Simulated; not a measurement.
# What a change does: single-point calculation on BeCl$_{2}$

System: BeCl$_{2}$ (Ibam, 6 atoms in the cell).
Method of run 1: DFT with PBE, PAW plane waves, no spin polarisation.

The structure is a generated one, with these elements put on the sites of a known structure type; it need not be a known phase. Text and figures count atoms from 1; the logs count them from 0 in places.

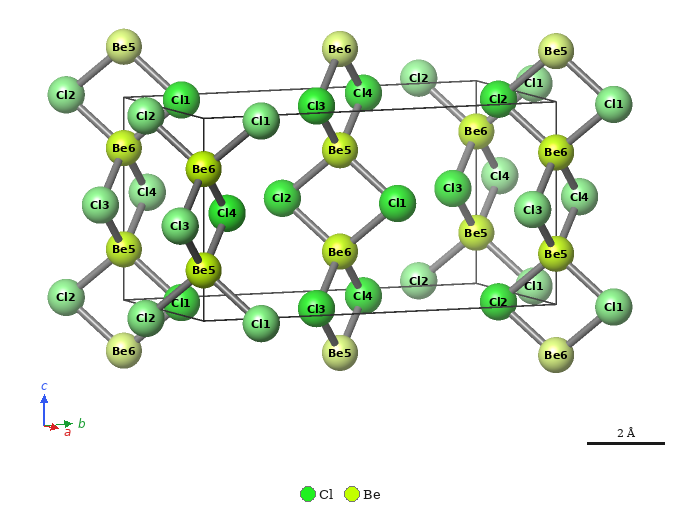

The structure as given in the input (ball-and-stick view of the cell 2 times as large as that of the calculation, set on its symmetry axes, seen slightly off an axis; neighbours outside the cell are drawn fainter; atoms are numbered from 1 in the order of the input). Near neighbours in the crystal (not all of them lie inside the picture): Cl has 2 Be at 2.09 Å; Be has 4 Cl at 2.09 Å.

## The input, run 1
```yaml
crystal:
  lattice:
    - [0.0, 0.0, 5.311181]
    - [5.336094, 0.0, 0.0]
    - [2.668047, 4.984921, -2.655591]
  atoms:
    - { symbol: Cl, position: [0.11501, 0.09919, 0.23002] }
    - { symbol: Cl, position: [0.88499, 0.90081, 0.76998] }
    - { symbol: Cl, position: [0.38499, 0.32921, 0.76998] }
    - { symbol: Cl, position: [0.61501, 0.67079, 0.23002] }
    - { symbol: Be, position: [0.25, 0.0, 0.0] }
    - { symbol: Be, position: [0.75, 0.0, 0.0] }
  symmetry: { tolerance: 0.0003 }
kpoints:
  mp_grid: { grid: [4, 4, 4], shift: [0, 0, 0] }
magnetization:
  spin_polarized: false
scf:
  occupations: { method: fermi_dirac }
hamiltonian:
  pseudopotentials: { kind: paw }
  xc: pbe
basis:
  ecutwfc: 420
output:
  forces: true
  stress: true
  eigenvalues: true
```

Launched with:
```bash
dft run input.yaml --threads 1 --pin off --max-ram 2560MiB --backend cpu --events-out ev --progress --plain --runs-dir out
```

Hardware: 1 thread of an Arm (aarch64) CPU, shared host.

## Output, shortened to warnings, some set-up lines, iterations and results (run 1)
```
Basis set: ecut = 420 eV, 2777 PW (Γ), exchange–correlation on 72×72×90 points (8 copies of the dense FFT grid, shifted against one another)
Symmetry: 8 space group operations
k-points: 18 of 64
Initial density: superposition of atomic densities (neutral atoms: chi_scale 0, normalization atom), corrected by the library's trained network
[...]
SCF iter   1: F=—  HF=-4511.934550 eV  |F-HF|=—  |Δ(HF+E_count)|=         —  Δρ=7.09e-4  dr2=4.63e-4  ethr=1.77e-3  ⟨swp⟩=8.0  Hψ=2369  notcnv=0
SCF iter   2: F=—  HF=-4511.934123 eV  |F-HF|=—  |Δ(HF+E_count)|=   4.27e-4  Δρ=4.45e-4  dr2=3.95e-4  ethr=1.45e-6  ⟨swp⟩=2.9  Hψ=916  notcnv=0  defer=1
SCF iter   3: F=—  HF=-4511.934066 eV  |F-HF|=—  |Δ(HF+E_count)|=   5.69e-5  Δρ=2.91e-4  dr2=1.16e-4  ethr=1.23e-6  ⟨swp⟩=1.9  Hψ=558  notcnv=0  defer=1
SCF iter   4: F=—  HF=-4511.934129 eV  |F-HF|=—  |Δ(HF+E_count)|=   6.24e-5  Δρ=7.18e-5  dr2=6.89e-6  ethr=3.63e-7  ⟨swp⟩=2.0  Hψ=585  notcnv=0  defer=1
SCF iter   5: F=—  HF=-4511.934092 eV  |F-HF|=—  |Δ(HF+E_count)|=   3.64e-5  Δρ=2.73e-5  dr2=2.35e-6  ethr=2.15e-8  ⟨swp⟩=2.8  Hψ=681  notcnv=0  defer=1
SCF iter   6: F=—  HF=-4511.934092 eV  |F-HF|=—  |Δ(HF+E_count)|=   4.74e-7  Δρ=8.69e-6  dr2=3.23e-7  ethr=7.33e-9  ⟨swp⟩=2.7  Hψ=582  notcnv=0  defer=1
SCF iter   7: F=-4511.934092 eV  HF=-4511.934092 eV  |F-HF|=4.04e-8  |Δ(HF+E_count)|=   8.03e-8  Δρ=3.40e-6  dr2=5.10e-8  ethr=3.13e-10  ⟨swp⟩=8.7  Hψ=1662  notcnv=0
SCF 1 converged in 7 iterations: F = -4511.934092 eV  dr2 = 5.10e-8
SCF converged after 7 iterations
Free energy (F): -4511.934092 eV
Harris-Foulkes:  -4511.934092 eV  (|F-HF|=4.04e-8)
Internal energy: -4511.934092 eV  (E = F + TS)
E sigma→0 (E₀):  -4511.934092 eV
Fermi energy:    3.232676 eV
--- Per-component energies (eV) ---
  E_band       = -147.762661
  E_kinetic    = 678.853673
  E_local      = -1179.468825  (includes V_loc(G=0)·N_el)
  E_nonlocal   = 122.153058
  E_hartree    = 373.171628
  E_xc         = -465.111458
  E_vxc        = -525.791697  (∫ρ·V_xc dr)
  E_paw        = -2755.791277  (= ΣΔE_a)
  E_vpaw       = 10.147727  (= ΣTr[D̂ρ^β])
  E_aug_tail   = 0.000361  (compensation charges beyond the density's cutoff)
  E_ewald      = -1285.741250
  E_smearing   = -0.000000  (= −TS)
  E_closure    = 0.000000  (closes the sum)
  Σ components = -4511.934092   (vs F -4511.934092, Δ=0.00e0)
--- Forces (eV/Å), atoms counted from 1 ---
  atom   1  Cl    -0.67458060    -0.68472286     0.00000003
  atom   2  Cl     0.67458060     0.68472286    -0.00000003
  atom   3  Cl    -0.67458060     0.68472286    -0.00000003
  atom   4  Cl     0.67458060    -0.68472286     0.00000003
  atom   5  Be     0.00000000     0.00000000    -0.00000000
  atom   6  Be    -0.00000000    -0.00000000     0.00000000
  max |Σ_I F_I| component: 2.22e-16 eV/Å
--- Stress (GPa, compression-positive) ---
       -2.368498       0.000000       0.000000
        0.000000      -2.356619      -0.000000
        0.000000      -0.000000      -2.842314
  P = ⅓ Tr σ = -2.5225 GPa (-25.225 kbar)
```

For run 2 the input was changed thus:
```diff
+  mixing: { algorithm: msr1, beta: 0.1 }
-  xc: pbe
+  xc: lda
```

How does run 2 compare with run 1?

The total energies belong to different methods, so their difference says nothing on which is more stable or more accurate. The gap on the mesh goes from 6.22 to 5.80 eV. The pressure goes from −2.52 to −5.28 GPa. The largest force goes from 0.961 to 1.168 eV/Å. The functional changes from PBE to LDA. Along LDA, PBEsol, PBE and RPBE the binding weakens and the preferred volume grows, so the same cell is under more pressure with the later ones. The SCF takes 8 iterations against 7.

## Output, shortened to warnings, some set-up lines, iterations and results (run 2)
```
Basis set: ecut = 420 eV, 2777 PW (Γ)
Symmetry: 8 space group operations
k-points: 18 of 64
Initial density: superposition of atomic densities (neutral atoms: chi_scale 0, normalization atom), corrected by the library's trained network
[...]
SCF iter   1: F=—  HF=-4360.834503 eV  |F-HF|=—  |Δ(HF+E_count)|=         —  Δρ=5.06e-3  dr2=2.88e-2  ethr=1.77e-3  ⟨swp⟩=7.9  Hψ=2337  notcnv=0
SCF iter   2: F=—  HF=-4360.832496 eV  |F-HF|=—  |Δ(HF+E_count)|=   2.01e-3  Δρ=4.66e-3  dr2=2.55e-2  ethr=9.00e-5  ⟨swp⟩=1.0  Hψ=540  notcnv=0
SCF iter   3: F=—  HF=-4360.829771 eV  |F-HF|=—  |Δ(HF+E_count)|=   2.72e-3  Δρ=2.18e-3  dr2=1.63e-2  ethr=7.97e-5  ⟨swp⟩=2.1  Hψ=598  notcnv=0
SCF iter   4: F=—  HF=-4360.826931 eV  |F-HF|=—  |Δ(HF+E_count)|=   2.84e-3  Δρ=1.41e-3  dr2=7.43e-3  ethr=5.09e-5  ⟨swp⟩=1.0  Hψ=370  notcnv=0
SCF iter   5: F=—  HF=-4360.824822 eV  |F-HF|=—  |Δ(HF+E_count)|=   2.11e-3  Δρ=2.64e-4  dr2=2.26e-4  ethr=2.32e-5  ⟨swp⟩=2.2  Hψ=543  notcnv=0
SCF iter   6: F=—  HF=-4360.824784 eV  |F-HF|=—  |Δ(HF+E_count)|=   3.76e-5  Δρ=8.11e-5  dr2=3.23e-5  ethr=7.07e-7  ⟨swp⟩=2.3  Hψ=586  notcnv=0
SCF iter   7: F=—  HF=-4360.824776 eV  |F-HF|=—  |Δ(HF+E_count)|=   8.46e-6  Δρ=3.77e-5  dr2=7.01e-6  ethr=1.01e-7  ⟨swp⟩=2.1  Hψ=589  notcnv=0
SCF iter   8: F=-4360.824774 eV  HF=-4360.824774 eV  |F-HF|=1.73e-8  |Δ(HF+E_count)|=   1.88e-6  Δρ=4.09e-6  dr2=5.09e-8  ethr=3.13e-10  ⟨swp⟩=6.9  Hψ=2146  notcnv=0
SCF 1 converged in 8 iterations: F = -4360.824774 eV  dr2 = 5.09e-8
SCF converged after 8 iterations
Free energy (F): -4360.824774 eV
Harris-Foulkes:  -4360.824774 eV  (|F-HF|=1.73e-8)
Internal energy: -4360.824774 eV  (E = F + TS)
E sigma→0 (E₀):  -4360.824774 eV
Fermi energy:    2.834845 eV
--- Per-component energies (eV) ---
  E_band       = -154.199571
  E_kinetic    = 677.172293
  E_local      = -1183.246474  (includes V_loc(G=0)·N_el)
  E_nonlocal   = 129.405130
  E_hartree    = 369.838778
  E_xc         = -458.524810
  E_vxc        = -521.962728  (∫ρ·V_xc dr)
  E_paw        = -2610.551380  (= ΣΔE_a)
  E_vpaw       = 4.754949  (= ΣTr[D̂ρ^β])
  E_aug_tail   = 0.000399  (compensation charges beyond the density's cutoff)
  E_ewald      = -1285.741250
  E_core_change = 0.822541  (= ΣΔE_core)
  E_smearing   = -0.000000  (= −TS)
  E_closure    = -0.000000  (closes the sum)
  Σ components = -4360.824774   (vs F -4360.824774, Δ=0.00e0)
--- Forces (eV/Å), atoms counted from 1 ---
  atom   1  Cl    -0.82740995    -0.82462460     0.00000004
  atom   2  Cl     0.82740995     0.82462460    -0.00000004
  atom   3  Cl    -0.82740995     0.82462460    -0.00000004
  atom   4  Cl     0.82740995    -0.82462460     0.00000004
  atom   5  Be     0.00000000     0.00000000    -0.00000000
  atom   6  Be    -0.00000000     0.00000000     0.00000000
  max |Σ_I F_I| component: 2.22e-16 eV/Å
--- Stress (GPa, compression-positive) ---
       -5.017877       0.000000       0.000000
        0.000000      -5.068323      -0.000000
        0.000000      -0.000000      -5.751473
  P = ⅓ Tr σ = -5.2792 GPa (-52.792 kbar)
```

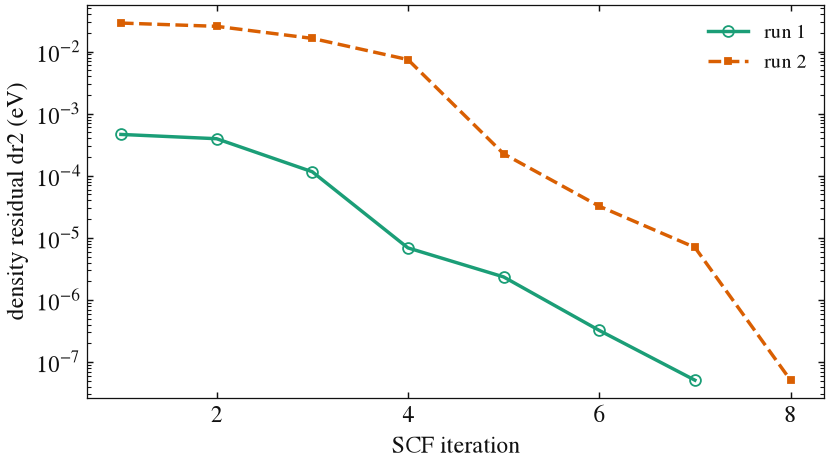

Convergence of the two runs: density residual dr2 against the SCF iteration. Run 1 takes 7 iterations in all, and run 2 takes 8.

## The two runs side by side

| quantity | run 1 | run 2 |
| --- | --- | --- |
| outcome | converged | converged |
| free energy per atom (eV) | −751.9890 | −726.8041 |
| gap on the mesh (eV) | 6.22 | 5.80 |
| pressure (GPa) | −2.52 | −5.28 |
| largest force (eV/Å) | 0.961 | 1.168 |
| SCF iterations | 7 | 8 |
| irreducible k-points | 18 | 18 |
| plane waves at Γ | 2777 | 2777 |
| wall time (shared host) | 3.4 s | 3.3 s |

For run 2: The cell is under a tension of 5.3 GPa at this level, so it is not at its volume of zero pressure.
